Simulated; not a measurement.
GaP: band-structure calculation (part 1 of 2)

The run: band-structure calculation of GaP (P6₃mc, 4 atoms in the cell). Method and program: DFT, PBE with spin-orbit coupling, plane waves, PAW.

The structure was built on a prototype by a generator. The geometry comes from this level: r2SCAN. Figures and captions count atoms from 1; the log counts them from 0 in places.

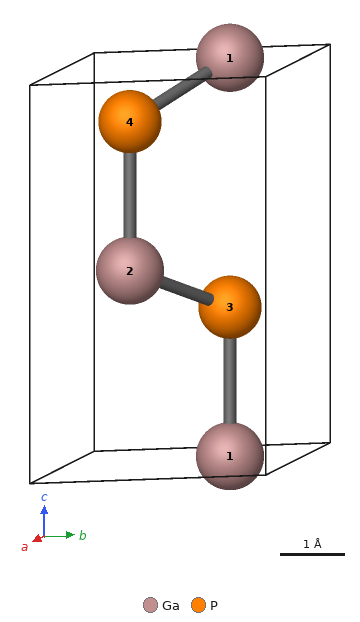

**Figure 1.** The structure as given in the input (ball-and-stick view of the cell of the calculation, seen slightly off an axis; atoms are numbered from 1 in the order of the input). Near neighbours in the crystal (not all of them lie inside the picture): Ga has 4 P at 2.36 to 2.37 Å; P has 4 Ga at 2.36 to 2.37 Å.

### Summary

```csv
quantity,value
outcome,converged
space group (tolerance 0.01 Å),P6₃mc (186)
electrons treated,36
free energy,−9079.2324 eV
Fermi energy,7.204 eV
gap on the k-point mesh,1.34 eV
net moment of the cell,0.00 μB
integrated absolute moment,0.00 μB
pressure,2.41 GPa
largest force (length of the vector),0.003 eV/Å
hardware,"2 threads of an x86-64 CPU, shared host"
wall time,33 s (CPU time 63 s)
peak memory,0.76 GiB
```

### Input
```yaml
crystal:
  lattice:
    - [3.8421141776, 0.0, 0.0]
    - [-1.9210570888, 3.3273684821, 0.0]
    - [0.0, 0.0, 6.3369870957]
  atoms:
    - { symbol: Ga, position: [0.3333333333, 0.6666666667, 0.0005908129] }
    - { symbol: Ga, position: [0.6666666667, 0.3333333333, 0.5005908129] }
    - { symbol: P, position: [0.3333333333, 0.6666666667, 0.3744091871] }
    - { symbol: P, position: [0.6666666667, 0.3333333333, 0.8744091871] }
kpoints:
  mp_grid: { grid: [12, 12, 4] }
  band_path:
    path:
      - [0.0, 0.0, 0.0]
      - [0.5, 0.0, 0.0]
      - [0.3333333333, 0.3333333333, 0.0]
      - [0.0, 0.0, 0.5]
      - [0.5, 0.0, 0.5]
      - [0.3333333333, 0.3333333333, 0.5]
    npoints: 1
hamiltonian:
  xc: pbe
scf:
  occupations: { method: fixed }
  n_extra_bands: 10
magnetization:
  noncollinear: true
  spin_orbit: true
output:
  forces: true
  stress: true
  eigenvalues: true
  write_density: true
  write_potential: true
  elf: true
  volumetric_format: npy
```

Launch command:
```bash
dft run input.yaml --threads 2 --pin off --max-ram 2211MiB --backend cpu --events-out ev --progress --plain --runs-dir out
```

### Output
```
scf.n_extra_bands = 10 over 36 filled bands (N_el = 36.0): the run solves 46 bands
Engine: dft, x86_64-unknown-linux-gnu
Pseudopotentials: kind: paw_fr
Pseudopotential: Ga, paw_fr, valence charge 13, recommended cutoff 420 eV (normal), Ga.paw#standard-fr
Pseudopotential: P, paw_fr, valence charge 5, recommended cutoff 420 eV (normal), P.paw#standard-fr
Functional definition: PBE
  parameter kappa = 0.804
  parameter beta = 0.06672455060314922
  exchange = pbe_x(kappa = kappa, mu = beta*pi^2/3)
  correlation = pbe_c(beta = beta)
non-collinear run that drives no moment, with spin-orbit: no starting moment large enough to seed its density (crystal.atoms[].spin), no starting occupations that ask for one, no magnetisation constraint and no magnetic field, so the semilocal B_xc is pinned to zero
Crystal: 4 atoms, lattice volume = 81.013 Å³
Basis set: ecut = 420 eV, 1581 PW (Γ), exchange–correlation on 54×54×90 points (8 copies of the dense FFT grid, shifted against one another)
Bands: 46, of which v1, the nominal top of the filled ones, is band 36 counted from 1 (35 counted from 0)
Symmetry: 12 space group operations + 12 with time reversal
Magnetic group: BNS 186.204 (UNI 1434), of the structure as read, at distance tolerance 4.3e-5 Å
k-points: 57 of 576 (time reversal used)
Projection manifold: j_resolved (fully-relativistic pseudo-atomic orbitals)
Non-local potential: Ga, projectors of the file, l = 0: 2, l = 1: 4, l = 2: 6, l = 3: 2
Non-local potential: P, projectors of the file, l = 0: 2, l = 1: 4, l = 2: 4
PAW form: soft (Blöchl's): semilocal exchange-correlation on the pseudo side does not see the compensation charge
PAW one-centre angular grid: Ga, 590 points (default); XC on 64 Gauss nodes
PAW one-centre angular grid: P, 110 points (default); XC on 64 Gauss nodes
Initial density: superposition of atomic densities (chi_scale 0.1, normalization cell, long waves kept (reshape's long-wave potential 0.00 eV rms))
Initial wavefunctions: pseudopotential atomic-orbital guess
Functional: x = pbe(κ = 0.804, μ = 0.2195149727645171), c = pbe(β = 0.06672455060314922)
SCF iter   1: F=—  HF=-9079.553788 eV  |F-HF|=—  |Δ(HF+E_count)|=         —  Δρ=4.25e-2  dr2=1.37e0  dr2_m=0.00e0 (ungated)  ethr=3.10e-3  |M|=0.00e0 ∫|m|=0.00e0 μB  |m|>n=0.0e0 m-floor=0.0e0 τ_xc=0.0e0  β_m=0.30  ⟨swp⟩=5.2  Hψ=11141  notcnv=0  defer=315
preconditioner: auto → Resta (q_TF=auto, 2.383 Å⁻¹)  ε∞=4.1  [insulator: Δε(μ)=1.606 eV  Ē_g=14.148 eV  n_scr=22 (ndim 8)  ℏωp=24.8 eV  f_vac=0.000  ε∞_Penn≈4.1]
spin=Noncollinear: Resta preconditioning applied to the charge; magnetization (m_x, m_y, m_z) channels mix plain (no charge-response kernel on spin).
SCF iter   2: F=—  HF=-9079.366180 eV  |F-HF|=—  |Δ(HF+E_count)|=   1.88e-1  Δρ=3.10e-2  dr2=6.93e-1  dr2_m=0.00e0 (ungated)  ethr=3.10e-3  |M|=0.00e0 ∫|m|=0.00e0 μB  |m|>n=0.0e0 m-floor=0.0e0 τ_xc=0.0e0  β_m=0.64  ⟨swp⟩=1.0  Hψ=3081  notcnv=0  defer=306
SCF iter   3: F=—  HF=-9079.229916 eV  |F-HF|=—  |Δ(HF+E_count)|=   1.36e-1  Δρ=4.66e-3  dr2=2.00e-2  dr2_m=0.00e0 (ungated)  ethr=1.92e-3  |M|=0.00e0 ∫|m|=0.00e0 μB  |m|>n=0.0e0 m-floor=0.0e0 τ_xc=0.0e0  β_m=0.67  ⟨swp⟩=2.0  Hψ=3301  notcnv=0  defer=336
SCF iter   4: F=—  HF=-9079.230648 eV  |F-HF|=—  |Δ(HF+E_count)|=   7.32e-4  Δρ=2.08e-3  dr2=4.84e-3  dr2_m=0.00e0 (ungated)  ethr=5.54e-5  |M|=0.00e0 ∫|m|=0.00e0 μB  |m|>n=0.0e0 m-floor=0.0e0 τ_xc=0.0e0  β_m=0.63  ⟨swp⟩=3.0  Hψ=4913  notcnv=0  defer=338
SCF iter   5: F=—  HF=-9079.231308 eV  |F-HF|=—  |Δ(HF+E_count)|=   6.59e-4  Δρ=9.55e-4  dr2=6.79e-4  dr2_m=0.00e0 (ungated)  ethr=1.34e-5  |M|=0.00e0 ∫|m|=0.00e0 μB  |m|>n=0.0e0 m-floor=0.0e0 τ_xc=0.0e0  β_m=0.82  ⟨swp⟩=2.2  Hψ=4661  notcnv=0  defer=341
SCF iter   6: F=—  HF=-9079.232333 eV  |F-HF|=—  |Δ(HF+E_count)|=   1.03e-3  Δρ=1.49e-4  dr2=1.95e-5  dr2_m=0.00e0 (ungated)  ethr=1.89e-6  |M|=0.00e0 ∫|m|=0.00e0 μB  |m|>n=0.0e0 m-floor=0.0e0 τ_xc=0.0e0  β_m=0.91  ⟨swp⟩=3.6  Hψ=4783  notcnv=0  defer=341
SCF iter   7: F=—  HF=-9079.232384 eV  |F-HF|=—  |Δ(HF+E_count)|=   5.13e-5  Δρ=3.30e-5  dr2=9.45e-7  dr2_m=0.00e0 (ungated)  ethr=5.43e-8  |M|=0.00e0 ∫|m|=0.00e0 μB  |m|>n=0.0e0 m-floor=0.0e0 τ_xc=0.0e0  β_m=0.95  ⟨swp⟩=2.4  Hψ=4832  notcnv=0  defer=338
SCF iter   8: F=-9079.232388 eV  HF=-9079.232388 eV  |F-HF|=7.80e-8  |Δ(HF+E_count)|=   3.57e-6  Δρ=6.60e-6  dr2=4.39e-8  dr2_m=0.00e0 (ungated)  ethr=2.78e-10  |M|=0.00e0 ∫|m|=0.00e0 μB  |m|>n=0.0e0 m-floor=0.0e0 τ_xc=0.0e0  ⟨swp⟩=19.1  Hψ=23156  notcnv=0
SCF 1 converged in 8 iterations: F = -9079.232388 eV  dr2 = 4.39e-8
  greatest PAW one-centre occupation: 0.994 electrons in one spin orbital (limit 2), on the Ga atom at site 0 (counted from 0), in its partial waves of l = 2
```

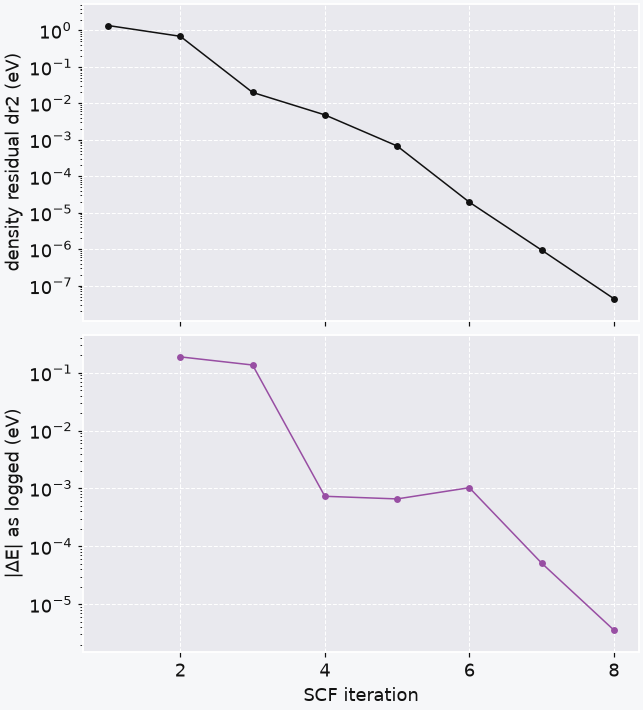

**Figure 2.** Convergence of the self-consistent field: density residual dr2 and size of the energy change against the SCF iteration. The residual falls at every step.

```
NSCF: frozen V_eff on 6 k-points
SCF converged after 8 iterations
Magnetization: |M| = 0.0000 μB,  M = (+0.0000, +0.0000, +0.0000) μB
Absolute magnetization: 0.0000 μB (∫|m|)
  site 0: m = (+0.0000, +0.0000, +0.0000) μB, |m| = 0.0000 μB  (R = 0.97 Å)
  site 1: m = (+0.0000, +0.0000, +0.0000) μB, |m| = 0.0000 μB  (R = 0.97 Å)
  site 2: m = (+0.0000, +0.0000, +0.0000) μB, |m| = 0.0000 μB  (R = 0.97 Å)
  site 3: m = (+0.0000, +0.0000, +0.0000) μB, |m| = 0.0000 μB  (R = 0.97 Å)
Free energy (F): -9079.232388 eV
Harris-Foulkes:  -9079.232388 eV  (|F-HF|=7.80e-8)
Internal energy: -9079.232388 eV  (E = F + TS)
E sigma→0 (E₀):  -9079.232388 eV
Fermi energy:    7.203612 eV
--- Per-component energies (eV) ---
  E_band       = -116.770557
  E_kinetic    = 372.643505
  E_local      = -4406.577138  (includes V_loc(G=0)·N_el)
  E_nonlocal   = 917.983494
  E_hartree    = 2037.822744
  E_xc         = -261.545767
  E_vxc        = -238.043263  (∫ρ·V_xc dr)
  E_paw        = -5117.350484  (= ΣΔE_a)
  E_vpaw       = -838.419104  (= ΣTr[D̂ρ^β])
  E_aug_tail   = -0.000205  (compensation charges beyond the density's cutoff)
  E_ewald      = -2622.208537
  E_smearing   = -0.000000  (= −TS)
  E_closure    = 0.000000  (closes the sum)
  Σ components = -9079.232388   (vs F -9079.232388, Δ=0.00e0)
--- Forces (eV/Å), atoms counted from 1 ---
  atom   1  Ga     0.00000000    -0.00000000     0.00259744
  atom   2  Ga     0.00000000     0.00000000     0.00259744
  atom   3  P      0.00000000    -0.00000000    -0.00260725
  atom   4  P      0.00000000     0.00000000    -0.00260725
  max |Σ_I F_I| component: 1.96e-5 eV/Å
--- Stress (GPa, compression-positive) ---
        2.439945       0.000000       0.000000
        0.000000       2.439945       0.000000
        0.000000       0.000000       2.342395
  P = ⅓ Tr σ = 2.4074 GPa (24.074 kbar)
--- Band table (eV; the first three rows and the last of 57) ---
  k-point 0: bands = ["-7.7176", "-7.7176", "-7.6956", "-7.6956", "-7.6933", "-7.6933", "-7.6870", "-7.6870", "-7.2844", "-7.2844", "-7.2718", "-7.2718", "-7.2292", "-7.2292", "-7.2169", "-7.2169", "-7.2120", "-7.2120", "-7.1837", "-7.1837", "-5.4220", "-5.4220", "-3.3732", "-3.3732", "0.4289", "0.4289", "5.9021", "5.9021", "5.9710", "5.9710", "6.9803", "6.9803", "7.1582", "7.1582", "7.2036", "7.2036", "8.5479", "8.5479", "9.0098", "9.0098", "10.7570", "10.7570", "10.8822", "10.8822", "11.2103", "11.2103"]
  k-point 1: bands = ["-7.7135", "-7.7135", "-7.6963", "-7.6963", "-7.6944", "-7.6944", "-7.6884", "-7.6884", "-7.2843", "-7.2843", "-7.2752", "-7.2752", "-7.2271", "-7.2271", "-7.2189", "-7.2189", "-7.2078", "-7.2078", "-7.1878", "-7.1878", "-5.2219", "-5.2219", "-3.8592", "-3.8592", "1.2844", "1.2844", "5.3708", "5.3708", "6.0489", "6.0489", "6.1171", "6.1171", "6.9166", "6.9166", "6.9759", "6.9759", "8.7488", "8.7488", "9.8784", "9.8784", "10.9807", "10.9807", "11.0879", "11.0879", "11.4166", "11.4166"]
  k-point 2: bands = ["-7.7043", "-7.7043", "-7.7043", "-7.7043", "-7.6915", "-7.6915", "-7.6915", "-7.6915", "-7.2814", "-7.2814", "-7.2814", "-7.2814", "-7.2228", "-7.2228", "-7.2228", "-7.2228", "-7.1977", "-7.1977", "-7.1977", "-7.1977", "-4.6534", "-4.6534", "-4.6534", "-4.6534", "3.1536", "3.1536", "3.1536", "3.1536", "6.4426", "6.4426", "6.4426", "6.4426", "6.5082", "6.5082", "6.5082", "6.5082", "9.3191", "9.3191", "9.3191", "9.3191", "11.5478", "11.5478", "11.5478", "11.5478", "11.6336", "11.6336"]
  k-point 56: bands = ["-7.7500", "-7.7500", "-7.7109", "-7.7109", "-7.6775", "-7.6775", "-7.6582", "-7.6582", "-7.3174", "-7.3174", "-7.2677", "-7.2677", "-7.2176", "-7.2176", "-7.2046", "-7.2046", "-7.2035", "-7.2035", "-7.1849", "-7.1849", "-2.6332", "-2.6332", "-2.6321", "-2.6321", "0.4791", "0.4791", "0.4912", "0.4912", "3.2052", "3.2052", "3.2307", "3.2307", "5.4217", "5.4217", "5.4366", "5.4366", "9.6390", "9.6390", "9.6537", "9.6537", "11.9667", "11.9667", "12.0012", "12.0012", "13.5092", "13.5092"]
```
